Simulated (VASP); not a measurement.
# Single-point calculation, with input and output: BeSe

The run: single-point calculation of BeSe (Imm2, 2 atoms in the cell). Method and program: DFT, plane waves, PAW, settings varied from a PBE run (VASP 6.6.1).

The structure was built on a prototype by a generator. Some settings of this run were made unusual or wrong on purpose. The geometry comes from this level: r2SCAN (a point of a series of strains).

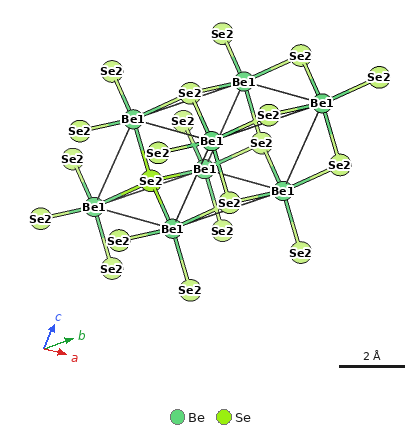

Fig. 1: The structure (ball-and-stick view of the reduced cell, seen at an oblique angle; neighbours outside the cell are drawn fainter; atoms are numbered from 1 in the order of the input).

INCAR:
```
ENCUT = 520.000000
EDIFF = 1.00e-07
GGA = PE
PREC = Accurate
IBRION = -1
ISIF = 2
NBANDS = 11
NSW = 0
LASPH = .TRUE.
LCHARG = .FALSE.
LWAVE = .FALSE.
LREAL = .FALSE.
NELM = 87
ISMEAR = 1
SIGMA = 1.0
```

KPOINTS:
```
KPOINTS created by Atomic Simulation Environment
0
Gamma
8 8 8
0 0 0
```

POSCAR:
```
Be Se
 1.0000000000000000
    -0.0099369862000000    2.5810353763000000    2.5810353763000000
     2.5810353763000000   -0.0099369862000000    2.5810353763000000
     2.5710983901000000    2.5710983901000000    0.0000000000000000
 Be  Se
   1   1
Cartesian
 -0.0000000000000000 -0.0000000000000000 -0.0019870982556248
  1.2855491950500000  1.2855491950500000  1.2925047864056247
```

Machine: 1 CPU thread, shared host.

Command:
```bash
mpirun -np 1 vasp_std
```

OSZICAR:
```
N       E                     dE             d eps       ncg     rms          rms(c)
DAV:   1     0.215148685848E+02    0.21515E+02   -0.36004E+03  2090   0.606E+02
DAV:   2    -0.771680169187E+01   -0.29232E+02   -0.28227E+02  2762   0.107E+02
DAV:   3    -0.894459860394E+01   -0.12278E+01   -0.12241E+01  2721   0.227E+01
DAV:   4    -0.894967150462E+01   -0.50729E-02   -0.50725E-02  2471   0.165E+00
DAV:   5    -0.894968786434E+01   -0.16360E-04   -0.16360E-04  2654   0.964E-02    0.334E+00
DAV:   6    -0.886615300343E+01    0.83535E-01   -0.45880E-02  2438   0.112E+00    0.208E+00
DAV:   7    -0.883474718544E+01    0.31406E-01   -0.86836E-02  2626   0.153E+00    0.238E-01
DAV:   8    -0.883584337042E+01   -0.10962E-02   -0.25060E-03  2318   0.291E-01    0.499E-02
DAV:   9    -0.883600186976E+01   -0.15850E-03   -0.16518E-04  2735   0.835E-02    0.274E-02
DAV:  10    -0.883601304774E+01   -0.11178E-04   -0.14947E-05  2394   0.208E-02    0.506E-03
DAV:  11    -0.883601687286E+01   -0.38251E-05   -0.57309E-06  2565   0.135E-02    0.242E-03
DAV:  12    -0.883601694034E+01   -0.67480E-07   -0.22435E-07  2547   0.295E-03
   1 F= -.88360169E+01 E0= -.88584440E+01  d E =0.672812E-01
```

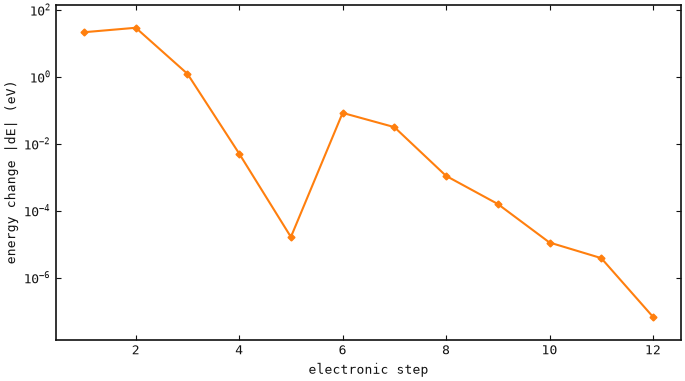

Fig. 2: Convergence of the self-consistent field: energy change |dE| against the electronic step. It takes 12 electronic steps. The density is held fixed in the first few steps, and dE rises again when its update begins.

Parts of OUTCAR:
```
k-points           NKPTS =     95   k-points in BZ     NKDIM =     95   number of bands    NBANDS=     11

   NELECT =       8.0000    total number of electrons

   dimension x,y,z NGX =    28 NGY =   28 NGZ =   28
   dimension x,y,z NGXF=    56 NGYF=   56 NGZF=   56

  energy-cutoff  :      520.00
  volume of cell :       34.39
      direct lattice vectors                 reciprocal lattice vectors
    -0.009936986  2.581035376  2.581035376    -0.192977744  0.192977744  0.193720708
     2.581035376 -0.009936986  2.581035376     0.192977744 -0.192977744  0.193720708
     2.571098390  2.571098390  0.000000000     0.194469415  0.194469415 -0.193720708

 k-points in reciprocal lattice and weights: KPOINTS created by Atomic Simulation Env
   0.00000000  0.00000000  0.00000000       0.002
   0.12500000  0.00000000  0.00000000       0.008
   0.25000000  0.00000000  0.00000000       0.008
   0.37500000  0.00000000  0.00000000       0.008
   0.50000000  0.00000000  0.00000000       0.004
   0.12500000  0.12500000  0.00000000       0.004
   0.25000000  0.12500000  0.00000000       0.008
   0.37500000  0.12500000  0.00000000       0.008
   0.50000000  0.12500000  0.00000000       0.008
  -0.37500000  0.12500000  0.00000000       0.008
  -0.25000000  0.12500000  0.00000000       0.008
  -0.12500000  0.12500000  0.00000000       0.004
   0.25000000  0.25000000  0.00000000       0.004
   0.37500000  0.25000000  0.00000000       0.008
   0.50000000  0.25000000  0.00000000       0.008
  -0.37500000  0.25000000  0.00000000       0.008
  -0.25000000  0.25000000  0.00000000       0.004
   0.37500000  0.37500000  0.00000000       0.004
   0.50000000  0.37500000  0.00000000       0.008
  -0.37500000  0.37500000  0.00000000       0.004
   0.50000000  0.50000000  0.00000000       0.002
  -0.00000000 -0.00000000  0.12500000       0.008
   0.12500000 -0.00000000  0.12500000       0.008
   0.25000000  0.00000000  0.12500000       0.016
   0.37500000  0.00000000  0.12500000       0.016
   0.50000000  0.00000000  0.12500000       0.016
  -0.37500000  0.00000000  0.12500000       0.016
  -0.25000000 -0.00000000  0.12500000       0.016
  -0.12500000 -0.00000000  0.12500000       0.016
   0.25000000  0.25000000  0.12500000       0.008
   0.37500000  0.25000000  0.12500000       0.016
   0.50000000  0.25000000  0.12500000       0.016
  -0.37500000  0.25000000  0.12500000       0.016
  -0.25000000  0.25000000  0.12500000       0.016
  -0.12500000  0.25000000  0.12500000       0.008
   0.37500000  0.37500000  0.12500000       0.008
   0.50000000  0.37500000  0.12500000       0.016
  -0.37500000  0.37500000  0.12500000       0.016
  -0.25000000  0.37500000  0.12500000       0.008
   0.50000000  0.50000000  0.12500000       0.008
  -0.37500000  0.50000000  0.12500000       0.008
  -0.00000000 -0.00000000  0.25000000       0.008
   0.12500000 -0.00000000  0.25000000       0.016
   0.25000000 -0.00000000  0.25000000       0.008
   0.37500000 -0.00000000  0.25000000       0.016
   0.50000000  0.00000000  0.25000000       0.016
  -0.37500000 -0.00000000  0.25000000       0.016
  -0.25000000 -0.00000000  0.25000000       0.016
  -0.12500000 -0.00000000  0.25000000       0.016
   0.12500000  0.12500000  0.25000000       0.004
   0.37500000  0.12500000  0.25000000       0.016
   0.50000000  0.12500000  0.25000000       0.016
  -0.37500000  0.12500000  0.25000000       0.008
   0.37500000  0.37500000  0.25000000       0.008
   0.50000000  0.37500000  0.25000000       0.016
  -0.37500000  0.37500000  0.25000000       0.016
  -0.25000000  0.37500000  0.25000000       0.016
  -0.12500000  0.37500000  0.25000000       0.008
   0.50000000  0.50000000  0.25000000       0.008
  -0.37500000  0.50000000  0.25000000       0.016
  -0.25000000  0.50000000  0.25000000       0.008
  -0.37500000 -0.37500000  0.25000000       0.004
  -0.00000000 -0.00000000  0.37500000       0.008
   0.12500000  0.00000000  0.37500000       0.016
   0.25000000  0.00000000  0.37500000       0.016
   0.37500000 -0.00000000  0.37500000       0.008
   0.50000000  0.00000000  0.37500000       0.016
  -0.37500000 -0.00000000  0.37500000       0.016
  -0.25000000 -0.00000000  0.37500000       0.016
  -0.12500000 -0.00000000  0.37500000       0.016
   0.12500000  0.12500000  0.37500000       0.008
   0.25000000  0.12500000  0.37500000       0.008
   0.50000000  0.12500000  0.37500000       0.016
  -0.37500000  0.12500000  0.37500000       0.016
  -0.25000000  0.12500000  0.37500000       0.016
  -0.12500000  0.12500000  0.37500000       0.016
   0.50000000  0.50000000  0.37500000       0.008
  -0.37500000  0.50000000  0.37500000       0.016
  -0.25000000  0.50000000  0.37500000       0.016
  -0.12500000  0.50000000  0.37500000       0.008
  -0.37500000 -0.37500000  0.37500000       0.008
  -0.25000000 -0.37500000  0.37500000       0.008
  -0.00000000 -0.00000000  0.50000000       0.004
   0.12500000 -0.00000000  0.50000000       0.016
   0.25000000 -0.00000000  0.50000000       0.016
   0.37500000 -0.00000000  0.50000000       0.016
   0.50000000 -0.00000000  0.50000000       0.004
   0.12500000  0.12500000  0.50000000       0.008
   0.25000000  0.12500000  0.50000000       0.016
   0.37500000  0.12500000  0.50000000       0.008
  -0.37500000  0.12500000  0.50000000       0.008
  -0.25000000  0.12500000  0.50000000       0.016
  -0.12500000  0.12500000  0.50000000       0.008
   0.25000000  0.25000000  0.50000000       0.004
  -0.25000000  0.25000000  0.50000000       0.004

 E-fermi :   3.3319

 k-point     1 :       0.0000    0.0000    0.0000
  band No.  band energies     occupation
      1     -10.4774      2.00000
      2       3.2284      1.17421
      3       3.2546      1.13054
      4       3.2822      1.08415
      5       7.5399     -0.00000
      6       8.2248     -0.00000
      7       8.2761     -0.00000
      8       8.3156     -0.00000
      9      15.2319     -0.00000
     10      15.7416     -0.00000
     11      15.7426     -0.00000

 k-point     2 :       0.1250    0.0000    0.0000
  band No.  band energies     occupation
      1     -10.3277      2.00000
      2       1.9365      2.06388
      3       3.0432      1.46677
      4       3.0758      1.41814
      5       7.8094     -0.00000
      6       8.5982     -0.00000
      7       8.6549     -0.00000
      8       9.3110     -0.00000
      9      14.8193     -0.00000
     10      14.8512     -0.00000
     11      15.4170     -0.00000

 k-point     3 :       0.2500    0.0000    0.0000
  band No.  band energies     occupation
      1      -9.9213      2.00000
      2      -0.1251      2.00001
      3       2.6433      1.91171
      4       2.6683      1.89307
      5       7.7314     -0.00000
      6       9.1404     -0.00000
      7       9.1887     -0.00000
      8      11.5035     -0.00000
      9      14.4854     -0.00000
     10      14.5563     -0.00000
     11      15.2942     -0.00000

 k-point     4 :       0.3750    0.0000    0.0000
  band No.  band energies     occupation
      1      -9.4223      2.00000
      2      -1.7483      2.00000
      3       2.3231      2.05205
      4       2.3416      2.04818
      5       7.6255     -0.00000
      6       9.2668     -0.00000
      7       9.3059     -0.00000
      8      12.9891     -0.00000
      9      15.5663     -0.00000
     10      15.7212     -0.00000
     11      15.8055     -0.00000

 k-point     5 :       0.5000    0.0000    0.0000
  band No.  band energies     occupation
      1      -9.1733      2.00000
      2      -2.3859      2.00000
      3       2.2064      2.06746
      4       2.2225      2.06615
      5       7.5829     -0.00000
      6       9.2239     -0.00000
      7       9.2613     -0.00000
      8      13.2578     -0.00000
      9      16.6825     -0.00000
     10      17.4120     -0.00000
     11      17.5333     -0.00000

 [... the levels of 89 k-points are left out ...]

 k-point    95 :      -0.2500    0.2500    0.5000
  band No.  band energies     occupation
      1      -8.6758      2.00000
      2      -1.1113      2.00000
      3      -0.4944      2.00000
      4       0.0118      2.00003
      5       9.3897     -0.00000
      6      10.3470     -0.00000
      7      10.6301     -0.00000
      8      11.2140     -0.00000
      9      16.5195     -0.00000
     10      16.7675     -0.00000
     11      19.2469     -0.00000

  Total        0.1302281      0.1302281      0.1299425      0.1107107      0.0000000      0.0000000
  in kB        6.0675005      6.0675005      6.0541933      5.1581606      0.0000000      0.0000000
  external PRESSURE =       6.0630647 kB  Pullay stress =       0.0000000 kB

 POSITION                                       TOTAL-FORCE (eV/Angst)
 -----------------------------------------------------------------------------------
      2.57110      2.57110      5.16008        -0.000000     -0.000000     -0.008729
      1.28555      1.28555      1.29250         0.000000      0.000000      0.008729
 -----------------------------------------------------------------------------------
    total drift:                                0.000000      0.000000      0.000029

  FREE ENERGIE OF THE ION-ELECTRON SYSTEM (eV)
  ---------------------------------------------------
  free  energy   TOTEN  =        -8.8360169403 eV

  energy  without entropy=       -8.9032981611  energy(sigma->0) =       -8.85844401
```

Outcome:

| quantity | value |
| --- | --- |
| outcome | converged |
| space group (tolerance 0.01 Å) | Imm2 (44) |
| electrons treated | 8 |
| free energy | −8.8360 eV |
| Fermi energy | 3.332 eV |
| band gap | 2.62 eV |
| pressure | 0.61 GPa |
| largest force (length of the vector) | 0.009 eV/Å |
| wall time | 34 s |
| peak memory | 0.18 GiB |

Some settings of this run were drawn to be unusual or wrong (NELM = 87; ISMEAR = 1; SIGMA = 1.0). It converged; results that depend on the unusual settings are not reference values.

Hardware: one MPI rank of Intel Xeon Platinum 8488C. The machine was shared with other jobs.
